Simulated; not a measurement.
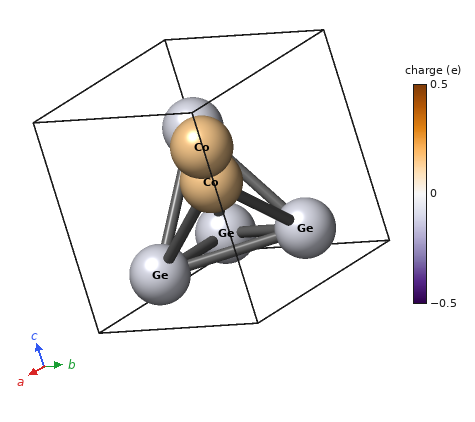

The image is a ball-and-stick drawing of a crystal, viewed slightly off an axis. One simulation cell is framed, with atoms on its boundary repeated. The atoms of this CoGe2 cell are coloured by their Bader charge.

Theory: DFT PBE, scalar-relativistic, plane waves, PAW. Numerical settings: a basis cut at 420 eV, 10×10×10 k-mesh, Gaussian smearing of 0.1 eV, collinear spins. The state is ferromagnetic.

> Who donates electrons here and who accepts them?

Most positive: Co; most negative: Ge. Charges: about Co +0.1 e; Ge -0.1 e. Little charge moves, as in a metallic or covalent solid.

Provenance: a random cell made by a generator, so it need not be a real form of the compound. Earlier steps of the study may have refined or changed the cell and positions. The program was used for an electronic-structure calculation on it.

Cost: the run behind this (6 atoms in its input, 3 SCF iterations) needed 1.8 min of wall time on one thread of Intel Xeon at 2.7 GHz, with a peak memory of 0.74 GiB. The host was shared, so the time is rough. The program was a development build.
